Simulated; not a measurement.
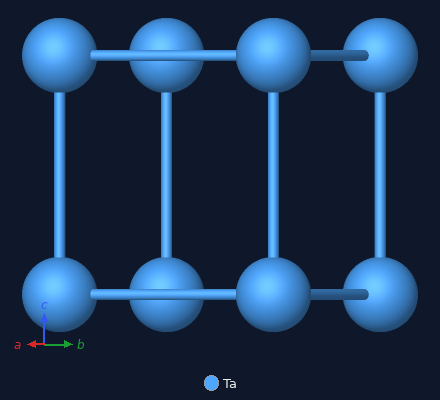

Ta (Pm-3m, No. 221): the end point of a relaxation with the program, DFT, PBE, plane waves (420 eV) with PAW, scalar-relativistic; the starting structure was generated, so it need not be a known form of this composition.

```cif
data_structure
_symmetry_space_group_name_H-M 'Pm-3m'
_symmetry_Int_Tables_number 221
_cell_length_a 2.7422
_cell_length_b 2.7422
_cell_length_c 2.7422
_cell_angle_alpha 90.000
_cell_angle_beta 90.000
_cell_angle_gamma 90.000
_cell_volume 20.62
loop_
_atom_site_label
_atom_site_type_symbol
_atom_site_symmetry_multiplicity
_atom_site_Wyckoff_symbol
_atom_site_fract_x
_atom_site_fract_y
_atom_site_fract_z
_atom_site_occupancy
Ta1 Ta 1 a 0.00000 0.00000 0.00000 1
```

Question: What will an iDPC-like image along [210] show? Simulated as the projected potential of neutral atoms (B = 0.5 Å²) blurred by a 0.50 Å probe, the thin-sample limit of integrated differential phase contrast. Shot noise was added.

Answer: The columns repeat on a rectangular net of 1.23 × 2.74 Å (plane group p2mm). All columns are alike (Ta). The shortest distance between visible columns is 1.23 Å in projection. Along the beam the structure repeats every 6.13 Å (by the cell; the image doesn't show it).

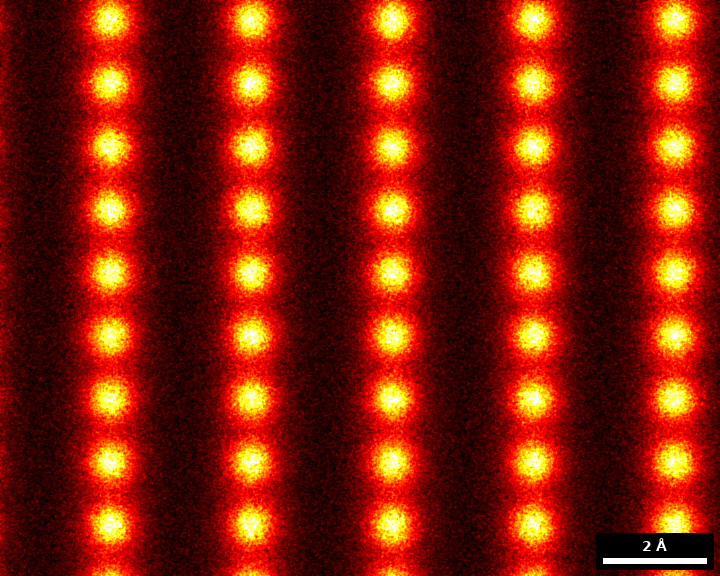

The simulated image.

Run time: the PBE relaxation behind this took 9.2 s of wall time on one thread of Intel Xeon Platinum 8259CL (Skylake/Cascade Lake). Command: `dft run input.yaml --threads 1 --pin off --max-ram 3584MiB --backend cpu --events-out ev --progress --plain --runs-dir out`. The host was shared, and the program was a development build.
